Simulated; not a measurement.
**Wannier-function calculation, with input and output: AlP**

AlP (P6₃/mmc, 4 atoms in the cell), computed with maximally localised Wannier functions of PBE bands, plane waves, PAW, no spin polarisation.

The structure was built on a prototype by a generator. The geometry comes from this level: r2SCAN. It belongs to a series of runs on one base structure; here: anion s p. Figures and captions count atoms from 1; the log counts them from 0 in places.

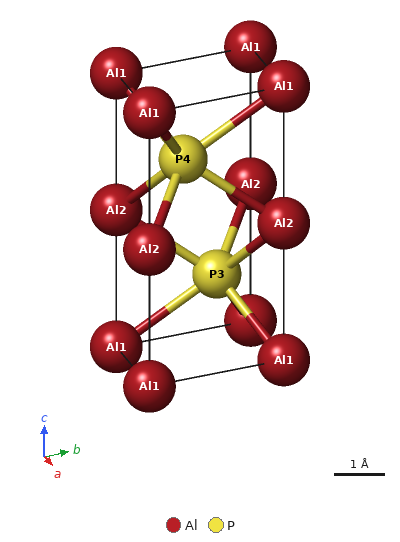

Figure 1. The input geometry (ball-and-stick view of the cell of the calculation, seen slightly off an axis; atoms are numbered from 1 in the order of the input). An atom can appear more than once, as a periodic image.

Summary

- outcome: converged
- space group (tolerance 0.01 Å): P6₃/mmc (194)
- electrons treated: 16
- free energy: −2587.8580 eV
- total spread of the Wannier functions: 18.161 Å²
- Fermi energy: 8.534 eV
- band gap: none (metallic)
- hardware: 4 threads of Arm Neoverse V1, 24 GiB of memory available, shared host
- wall time: 1.6 s (CPU time 5.3 s)
- peak memory: 0.3 GiB

Remarks

Warnings of the run: the eigensolver left some states unconverged.

Input file
```yaml
crystal:
  lattice:
    - [3.5985835822, 0.0, 0.0]
    - [-1.7992917911, 3.1164647999, 0.0]
    - [0.0, 0.0, 5.7012315952]
  atoms:
    - { symbol: Al, position: [0.0, 0.0, 0.0] }
    - { symbol: Al, position: [0.0, 0.0, 0.5] }
    - { symbol: P, position: [0.3333333333, 0.6666666667, 0.25] }
    - { symbol: P, position: [0.6666666667, 0.3333333333, 0.75] }
kpoints:
  mp_grid: { grid: [6, 6, 4] }
  band_path:
    path:
      - [[0.0, 0.0, 0.0], [0.5, 8.392905092003e-17, 1.400362300361e-34], [0.3333333333333, 0.3333333333333, 9.335748669074e-35], [0.0, 0.0, 0.0], [-2.235158260562e-51, 1.117579130281e-51, 0.5], [0.5, 8.392905092003e-17, 0.5], [0.3333333333333, 0.3333333333333, 0.5], [-2.235158260562e-51, 1.117579130281e-51, 0.5]]
      - [[0.5, 8.392905092003e-17, 0.5], [0.5, 8.392905092003e-17, 1.400362300361e-34]]
      - [[0.3333333333333, 0.3333333333333, 0.5], [0.3333333333333, 0.3333333333333, 9.335748669074e-35]]
    npoints: 10
hamiltonian:
  xc: pbe
scf:
  occupations: { method: fermi_dirac, width: 0.02 }
  n_extra_bands: 6
output:
  forces: false
  stress: false
  eigenvalues: true
  wannier:
    kmesh: [6, 6, 4]
    projections: [{ species: P, l: s, shell: 3 }, { species: P, l: p, shell: 3 }]
    minimise: true
    write_hr: true
    conv_tol: 1.0e-08
    max_iter: 3000
  write_density: true
  write_potential: true
  elf: true
  volumetric_format: npy
```

File wannier.win
```
! dft wannier90 interface
! projections by site (counted from 0) and shell: 2 3S, 3 3S, 2 3P, 3 3P
! states of the run's bands (counted from 1): 1-8
! their least projectability: 0.6565
num_bands = 8
num_wann  = 8
num_iter  = 2000
conv_tol = 1e-8
conv_window = 5
guiding_centres = true
write_hr = true

begin unit_cell_cart
Ang
        3.598583582242258                      0.0                      0.0
       -1.799291791121129        3.116464799863403                      0.0
                      0.0                      0.0             5.7012315952
end unit_cell_cart

begin atoms_frac
Al                       0.0                      0.0                      0.0
Al                       0.0                      0.0                      0.5
P         0.3333333333333333       0.6666666666666667                     0.25
P         0.6666666666666667       0.3333333333333333                     0.75
end atoms_frac

mp_grid = 6 6 4
```

Run as:
```bash
dft run input.yaml --threads 4 --pin off --max-ram 3686MiB --backend cpu --events-out ev --progress --plain --runs-dir out
```

Log
```
scf.n_extra_bands = 6 over 8 filled bands (N_el = 16.0): the run solves 14 bands
Engine: dft, aarch64-unknown-linux-gnu
Pseudopotentials: kind: paw
Pseudopotential: Al, paw, valence charge 3, recommended cutoff 420 eV (normal), Al.paw
Pseudopotential: P, paw, valence charge 5, recommended cutoff 420 eV (normal), P.paw
Functional definition: PBE
  parameter kappa = 0.804
  parameter beta = 0.06672455060314922
  exchange = pbe_x(kappa = kappa, mu = beta*pi^2/3)
  correlation = pbe_c(beta = beta)
Crystal: 4 atoms, lattice volume = 63.939 Å³
Basis set: ecut = 420 eV, 1231 PW (Γ)
Bands: 14, of which v1, the nominal top of the filled ones, is band 8 counted from 1 (7 counted from 0)
Symmetry: 24 space group operations
Space group: P63/mmc (ITA 194), of the structure as read, at distance tolerance 4.0e-5 Å
k-points: 21 of 144
Non-local potential: Al, projectors of the file, l = 0: 2, l = 1: 2, l = 2: 1
Non-local potential: P, projectors of the file, l = 0: 2, l = 1: 2, l = 2: 2
PAW form: soft (Blöchl's): semilocal exchange-correlation on the pseudo side does not see the compensation charge
PAW one-centre angular grid: Al, 110 points (default); XC on 64 Gauss nodes
PAW one-centre angular grid: P, 110 points (default); XC on 64 Gauss nodes
Initial density: superposition of atomic densities (neutral atoms: chi_scale 0, normalization atom), corrected by the library's trained network
Initial wavefunctions: pseudopotential atomic-orbital guess
Functional: x = pbe(κ = 0.804, μ = 0.2195149727645171), c = pbe(β = 0.06672455060314922)
SCF iter   1: F=—  HF=-2587.858769 eV  |F-HF|=—  |Δ(HF+E_count)|=         —  Δρ=3.12e-3  dr2=4.70e-3  ethr=1.77e-3  ⟨swp⟩=7.9  Hψ=2239  notcnv=0
preconditioner: auto → none  [insulator: Δε(μ)=0.227 eV  Ē_g=9.542 eV  σ=0.020 eV  W_gap=0.92  n_scr=8 (ndim 8)  ℏωp=18.6 eV  f_vac=0.000  D(μ)=0.64/eV (n_scr^D=2)  ε∞_Penn≈4.8]
SCF iter   2: F=—  HF=-2587.858028 eV  |F-HF|=—  |Δ(HF+E_count)|=   7.41e-4  Δρ=1.36e-3  dr2=7.74e-4  ethr=2.94e-5  ⟨swp⟩=2.5  Hψ=640  notcnv=0  defer=23
SCF iter   3: F=—  HF=-2587.858056 eV  |F-HF|=—  |Δ(HF+E_count)|=   2.87e-5  Δρ=2.55e-4  dr2=6.42e-5  ethr=4.84e-6  ⟨swp⟩=2.8  Hψ=441  notcnv=0  defer=23
SCF iter   4: F=—  HF=-2587.858037 eV  |F-HF|=—  |Δ(HF+E_count)|=   1.96e-5  Δρ=8.37e-5  dr2=2.56e-6  ethr=4.01e-7  ⟨swp⟩=2.2  Hψ=400  notcnv=0  defer=23
SCF iter   5: F=—  HF=-2587.858039 eV  |F-HF|=—  |Δ(HF+E_count)|=   2.11e-6  Δρ=1.97e-5  dr2=4.09e-7  ethr=1.60e-8  ⟨swp⟩=2.3  Hψ=433  notcnv=0  defer=23
SCF iter   6: F=-2587.858039 eV  HF=-2587.858039 eV  |F-HF|=1.32e-9  |Δ(HF+E_count)|=   1.19e-7  Δρ=1.55e-6  dr2=2.37e-9  ethr=6.25e-10  ⟨swp⟩=6.7  Hψ=1110  notcnv=0
SCF 1 converged in 6 iterations: F = -2587.858039 eV  dr2 = 2.37e-9
  greatest PAW one-centre occupation: 0.787 electrons in one spin orbital (limit 2), on the P atom at site 3 (counted from 0), in its partial waves of l = 0
NSCF: frozen V_eff on 93 k-points
NSCF: frozen V_eff on 25 k-points
WARN: eigensolver did not converge in 3 slots of this pass, the one above among them; of largest residual over every band (k=12): 1 band(s) unlocked (lowest unlocked band 13, counted from 0; max residual 2.79e-4 eV among the unlocked bands, 2.79e-4 eV over every band); of lowest unlocked band (k=0): band 13
the Wannier pass solved 25 of the 144 points of its mesh, and has the states at the others by symmetry: states obtained by the crystal's operations at points that were solved too leave a residual of 2.19e-13 eV (read by the count's bands and the next), within 5.56e-6 eV
SCF converged after 6 iterations
Free energy (F): -2587.858039 eV
Harris-Foulkes:  -2587.858039 eV  (|F-HF|=1.32e-9)
Internal energy: -2587.857001 eV  (E = F + TS)
E sigma→0 (E₀):  -2587.857520 eV
Entropy (-TS):   -0.001038 eV (-0.259 meV/atom)
Fermi energy:    8.533761 eV
--- Per-component energies (eV) ---
  E_band       = 49.643474
  E_kinetic    = 191.636267
  E_local      = -78.461471  (includes V_loc(G=0)·N_el)
  E_nonlocal   = 87.329837
  E_hartree    = 27.143202
  E_xc         = -205.055706
  E_vxc        = -183.026940  (∫ρ·V_xc dr)
  E_paw        = -2073.143174  (= ΣΔE_a)
  E_vpaw       = -22.120402  (= ΣTr[D̂ρ^β])
  E_aug_tail   = 0.000002  (compensation charges beyond the density's cutoff)
  E_ewald      = -537.305958
  E_smearing   = -0.001038  (= −TS)
  E_closure    = -0.000000  (closes the sum)
  Σ components = -2587.858039   (vs F -2587.858039, Δ=0.00e0)
--- Band table (eV; the first three rows and the last of 21) ---
  k-point 0: bands = ["-5.0036", "-2.1527", "0.9736", "7.7371", "7.7371", "7.9992", "7.9992", "9.0065", "10.9652", "11.2009", "13.4728", "13.4728", "13.7187", "14.4044"]
  k-point 1: bands = ["-4.7548", "-2.9379", "2.2086", "7.2950", "7.8174", "7.8174", "8.0101", "8.0101", "11.1512", "11.2462", "12.7738", "12.7738", "13.0338", "13.0338"]
  k-point 2: bands = ["-4.0290", "-4.0290", "4.6077", "4.6077", "7.9618", "7.9618", "7.9618", "7.9618", "11.2730", "11.2730", "12.4279", "12.4279", "12.4279", "12.4279"]
  k-point 20: bands = ["-1.4906", "-1.4906", "1.8578", "1.8578", "2.9514", "2.9514", "7.8850", "7.8850", "10.9804", "10.9804", "11.4421", "11.4421", "15.3071", "15.3071"]
Wannier search: line search 1 of at most 3000: gauge-dependent spread (as the search counts it) 6.2813025 Å², largest recent change 9.5e-1 Å² and fall left 9.4e-3 Å² against conv_tol 1.0e-8 Å², 0 stops escaped
```

File rho_z.tsv
```
# z_ang	rho[e/angstrom^3]
# format = dft-planar-average/11
# lattice	3.598583582	0.000000000	0.000000000
# lattice	-1.799291791	3.116464800	0.000000000
# lattice	0.000000000	0.000000000	5.701231595
# sites	4
# site	13	0.000000000	0.000000000	0.000000000
# site	13	0.000000000	0.000000000	2.850615798
# site	15	-0.000000000	2.077643200	1.425307899
# site	15	1.799291791	1.038821600	4.275923696
0.000000	1.539729e-1
0.142531	1.596250e-1
0.285062	1.762549e-1
0.427592	2.028879e-1
0.570123	2.367442e-1
0.712654	2.715175e-1
0.855185	2.983369e-1
0.997716	3.109015e-1
1.140246	3.108581e-1
1.282777	3.062702e-1
1.425308	3.040431e-1
1.567839	3.062702e-1
1.710369	3.108581e-1
1.852900	3.109015e-1
1.995431	2.983369e-1
2.137962	2.715175e-1
2.280493	2.367442e-1
2.423023	2.028879e-1
2.565554	1.762549e-1
2.708085	1.596250e-1
2.850616	1.539729e-1
2.993147	1.596250e-1
3.135677	1.762549e-1
3.278208	2.028879e-1
3.420739	2.367442e-1
3.563270	2.715175e-1
3.705801	2.983369e-1
3.848331	3.109015e-1
3.990862	3.108581e-1
4.133393	3.062702e-1
4.275924	3.040431e-1
4.418454	3.062702e-1
4.560985	3.108581e-1
4.703516	3.109015e-1
4.846047	2.983369e-1
4.988578	2.715175e-1
5.131108	2.367442e-1
5.273639	2.028879e-1
5.416170	1.762549e-1
5.558701	1.596250e-1
```

File v_z.tsv
```
# z_ang	v_es[eV]	v_tot[eV]
# format = dft-planar-average/11
# xc	pbe
# density_cutoff_ev	1680
# datasets	Al=:simpson_from_first_knot:soft	P=:simpson_from_first_knot:soft
# lattice	3.598583582	0.000000000	0.000000000
# lattice	-1.799291791	3.116464800	0.000000000
# lattice	0.000000000	0.000000000	5.701231595
# sites	4
# site	13	0.000000000	0.000000000	0.000000000
# site	13	0.000000000	0.000000000	2.850615798
# site	15	-0.000000000	2.077643200	1.425307899
# site	15	1.799291791	1.038821600	4.275923696
0.000000	4.630566e0	-5.391706e0
0.142531	4.593100e0	-5.430390e0
0.285062	4.480497e0	-5.537289e0
0.427592	4.337830e0	-5.656306e0
0.570123	4.198082e0	-5.808945e0
0.712654	3.834590e0	-6.344617e0
0.855185	2.982167e0	-7.457523e0
0.997716	1.695252e0	-8.968764e0
1.140246	3.733050e-1	-1.051285e1
1.282777	-5.434376e-1	-1.161299e1
1.425308	-8.603601e-1	-1.199757e1
1.567839	-5.434376e-1	-1.161299e1
1.710369	3.733050e-1	-1.051285e1
1.852900	1.695252e0	-8.968764e0
1.995431	2.982167e0	-7.457523e0
2.137962	3.834590e0	-6.344617e0
2.280493	4.198082e0	-5.808945e0
2.423023	4.337830e0	-5.656306e0
2.565554	4.480497e0	-5.537289e0
2.708085	4.593100e0	-5.430390e0
2.850616	4.630566e0	-5.391706e0
2.993147	4.593100e0	-5.430390e0
3.135677	4.480497e0	-5.537289e0
3.278208	4.337830e0	-5.656306e0
3.420739	4.198082e0	-5.808945e0
3.563270	3.834590e0	-6.344617e0
3.705801	2.982167e0	-7.457523e0
3.848331	1.695252e0	-8.968764e0
3.990862	3.733050e-1	-1.051285e1
4.133393	-5.434376e-1	-1.161299e1
4.275924	-8.603601e-1	-1.199757e1
4.418454	-5.434376e-1	-1.161299e1
4.560985	3.733050e-1	-1.051285e1
4.703516	1.695252e0	-8.968764e0
4.846047	2.982167e0	-7.457523e0
4.988578	3.834590e0	-6.344617e0
5.131108	4.198082e0	-5.808945e0
5.273639	4.337830e0	-5.656306e0
5.416170	4.480497e0	-5.537289e0
5.558701	4.593100e0	-5.430390e0
```

File wannier.spreads.toml
```
omega_i_ang2 = 15.149754227826605
omega_d_ang2 = 0.08546410965592262
omega_od_ang2 = 2.926250028060512
omega_total_ang2 = 18.16146836554304
least_projectability = 0.6564945166814689
b_vectors_match_mmn = true
n_iter = 30
converged = true
rejected_fitted_steps = 1

[[wannier]]
r = [2.452514633111959, 0.6616832215512559, 4.445037031689076]
spread = 2.0432093269864637

[[wannier]]
r = [-0.6532227906190894, 2.4547815442921364, 1.5944213181791103]
spread = 2.0432094636206894

[[wannier]]
r = [0.6532227831594192, 2.4547815523455196, 1.5944213221211305]
spread = 2.043209474207117

[[wannier]]
r = [1.1460689959415427, 0.6616832372488843, 4.445037094911613]
spread = 2.043209483287235

[[wannier]]
r = [1.799291788269809, 1.7930983068429691, 4.44503710900706]
spread = 2.0432094935898846

[[wannier]]
r = [0.000000004611788426846459, 1.3233664833383811, 1.5944212811749037]
spread = 2.043209498304451

[[wannier]]
r = [-0.00000000015200201792369032, 2.0776432233173923, 0.9025675591370247]
spread = 2.9511056503076283

[[wannier]]
r = [1.7992917462394349, 1.0388216404241142, 3.7531834369583454]
spread = 2.9511059752393365

[[curvature_check]]
after_line_search = 12
omega_tilde_before_ang2 = 4.719472365431285
krylov_steps = 46
lowest_ritz_value_ang2 = -3.1343281296543624
residual_ang2 = 6.539155750815204e-18
settled = true
first_negative_step = 3
curvature_along_ang2 = -1.9390141862152814
angle_rad = 0.7629456381693686
omega_tilde_after_ang2 = 4.22623027831219
outcome = "escaped"

[[curvature_check]]
after_line_search = 30
omega_tilde_before_ang2 = 3.0117141377164347
krylov_steps = 29
lowest_ritz_value_ang2 = 0.5484101342722518
residual_ang2 = 6.503858732146376e-9
settled = true
outcome = "no-negative-curvature"
```

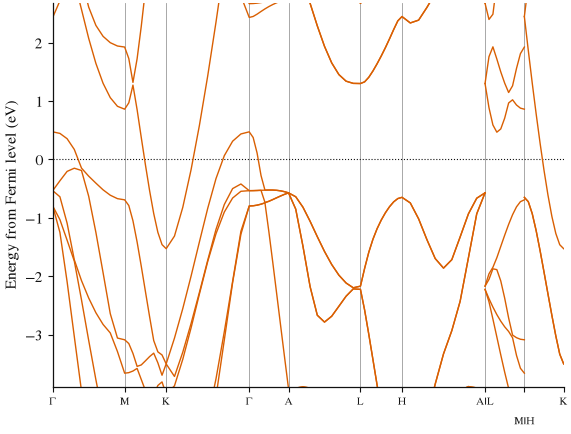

Figure 2. Band structure along Γ–M–K–Γ–A–L–H–A|L–M|H–K, with energies from the Fermi level. Bands cross the Fermi level: a metal at this level of theory.

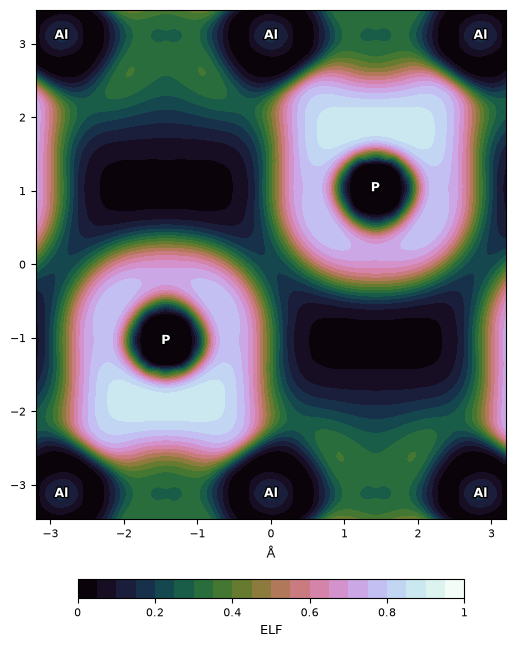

Figure 3. ELF on the (110) plane of the conventional cell. Al–P (2.52 Å): the ELF is about 0.85 at the midpoint. The fields are those of the smooth PAW valence density.

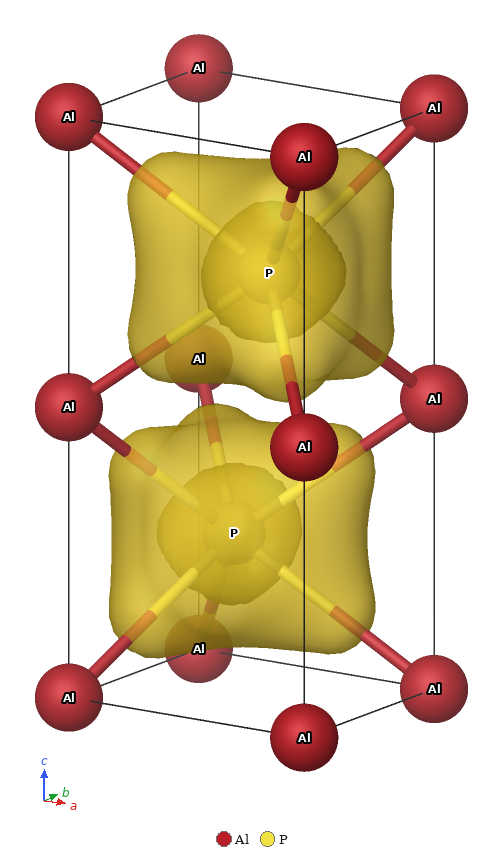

Figure 4. Isosurface of the ELF at 0.7 (yellow), seen slightly off an axis. Core shells and regions of very low density are left out. Sticks mark near contacts. The outline is the cell set on symmetry axes. Along the contacts the grid gives the following. Al–P (2.52 Å): the ELF is about 0.85 at the midpoint.
